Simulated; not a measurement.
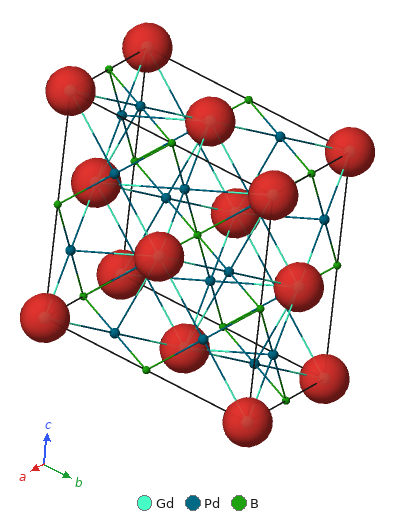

Figure 1: GdBPd₃. Isosurface of the spin density at +0.4 e/Å³ (red), seen slightly off an axis. Sticks mark near contacts.

Space group Pm-3m; a generated structure, not necessarily the stable one; spin-polarised.

These are results of DFT PBE, scalar-relativistic, plane waves, PAW, not measurements.

The density is the valence pseudo-density of a PAW calculation; it isn't the true density close to the nuclei.

```
CELL_PARAMETERS angstrom
-4.33731 4.33731 4.33731
4.33731 -4.33731 4.33731
4.33731 4.33731 -4.33731
ATOMIC_POSITIONS crystal
Gd 0.00000 0.50000 0.50000
Gd 0.50000 0.00000 0.50000
Gd 0.50000 0.50000 0.00000
Gd 0.00000 0.00000 0.00000
Pd 0.50000 0.75000 0.75000
Pd 0.00000 0.25000 0.75000
Pd 0.00000 0.75000 0.25000
Pd 0.50000 0.25000 0.25000
Pd 0.75000 0.50000 0.75000
Pd 0.25000 0.00000 0.75000
Pd 0.25000 0.50000 0.25000
Pd 0.75000 0.00000 0.25000
Pd 0.75000 0.75000 0.50000
Pd 0.25000 0.25000 0.50000
Pd 0.25000 0.75000 0.00000
Pd 0.75000 0.25000 0.00000
B 0.50000 0.50000 0.50000
B 0.00000 0.00000 0.50000
B 0.00000 0.50000 0.00000
B 0.50000 0.00000 0.00000
```

### Where is the spin, and how is it ordered?

The largest spin moments sit on Gd: +6.9 μB (×4) in one cell of 20 atoms: parallel moments (a ferromagnetic arrangement) in this solution. The cell of the calculation (20 atoms) carries 28.3 μB of net spin moment.

The PBE single point behind this (20 atoms in its input) took 30 s of wall time on 8 threads of Arm Neoverse V1, with a peak memory of 2.5 GiB. Command: `dft run input.yaml --threads 8 --pin off --max-ram 14336MiB --backend cpu --events-out ev --progress --plain --runs-dir out`. The host was shared, so the time is rough. The program was a development build.
